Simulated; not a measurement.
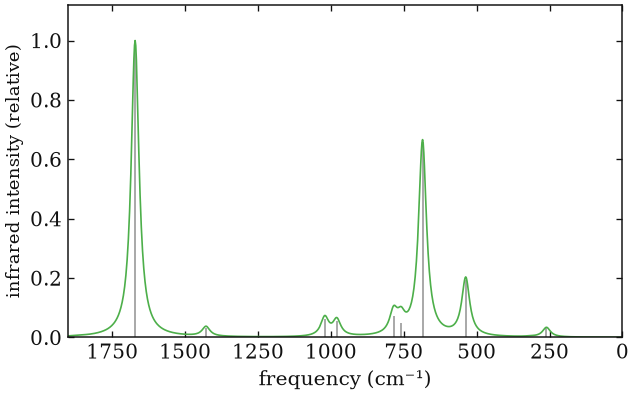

Plotted: infrared spectrum of the zone-centre phonons for AlH₃, space group P2_13 (No. 198) (cell built by us, not taken from a database). Lines are broadened by Lorentzians of 33 cm⁻¹ full width; the spectrum is scaled to its strongest line. These are zero-field (TO) frequencies; inactive modes don't show.

Starting cell:
```
CELL_PARAMETERS angstrom
5.26445 0.00000 0.00000
0.00000 5.26445 0.00000
0.00000 0.00000 5.26445
ATOMIC_POSITIONS crystal
Al 0.34554 0.65446 0.15446
Al 0.84554 0.84554 0.84554
Al 0.65446 0.15446 0.34554
Al 0.15446 0.34554 0.65446
H 0.03592 0.75647 0.09894
H 0.53592 0.74353 0.90106
H 0.59894 0.46408 0.24353
H 0.40106 0.96408 0.25647
H 0.25647 0.40106 0.96408
H 0.24353 0.59894 0.46408
H 0.74353 0.90106 0.53592
H 0.75647 0.09894 0.03592
H 0.90106 0.53592 0.74353
H 0.09894 0.03592 0.75647
H 0.46408 0.24353 0.59894
H 0.96408 0.25647 0.40106
```

Calculation: infrared-active and silent optical phonons at the zone centre of an insulator with atoms at rest in the given cell, intensity summed over the level, zero macroscopic field, imaginary frequencies are negative; PAW. Level: PBE, no spin polarisation.

```tsv
setting	value
wave cutoff	420 eV
k mesh	4×4×4
occupations	fixed
pressure	0 GPa
```

Which are the strongest infrared lines?

The strongest infrared line is at 1671.5 cm⁻¹, followed by 685.6 (66 % of it), 537.5 (20 % of it) and 784.9 (7 % of it).

Run time: the PBE phonon run behind this took 90 s of wall time on one thread of Arm Neoverse V1, with a peak memory of 0.77 GiB. Launch command: `dft run input.yaml --threads 1 --pin off --max-ram 2560MiB --backend cpu --events-out ev --progress --plain --runs-dir out`. The host was shared, so the time is rough. The program was a development build.
